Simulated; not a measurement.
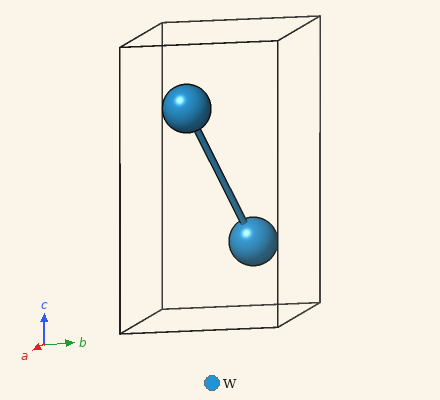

W (P6_3/mmc, No. 194): coordinates from a relaxation with DFT, LDA (PW92), plane waves (420 eV) with PAW, scalar-relativistic; the starting structure was generated, so it need not be a known form of this composition.

```cif
data_structure
_symmetry_space_group_name_H-M 'P 1'
_symmetry_Int_Tables_number 1
_cell_length_a 2.7368
_cell_length_b 2.7368
_cell_length_c 4.8571
_cell_angle_alpha 90.000
_cell_angle_beta 90.000
_cell_angle_gamma 120.000
_cell_volume 31.51
loop_
_atom_site_label
_atom_site_type_symbol
_atom_site_fract_x
_atom_site_fract_y
_atom_site_fract_z
_atom_site_occupancy
W1 W 0.33333 0.66667 0.25000 1
W2 W 0.66667 0.33333 0.75000 1
```

Question: What will an iDPC-like image along [100] show? Simulated as the projected potential of neutral atoms (B = 0.3 Å²) blurred by a 1.22 Å probe, the thin-sample limit of integrated differential phase contrast. The speckle of an amorphous layer was added.

Answer: The columns repeat on a rectangular net of 2.37 × 4.86 Å (plane group p2mg). All columns are alike (W). The shortest distance between visible columns is 2.37 Å in projection. Along the beam the structure repeats every 2.74 Å (by the cell; the image doesn't show it).

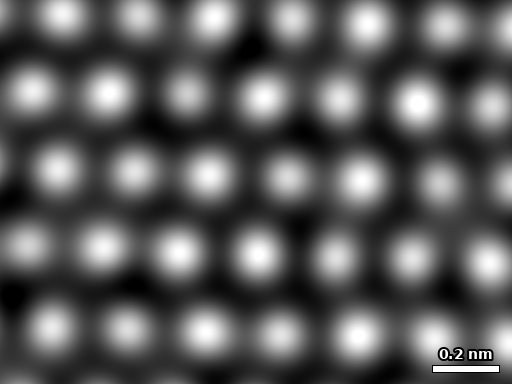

The simulated image.

Time and hardware: the run behind this (2 atoms in its input) took 8.1 s of wall time on 2 threads (processor not recorded). The program was a development build.
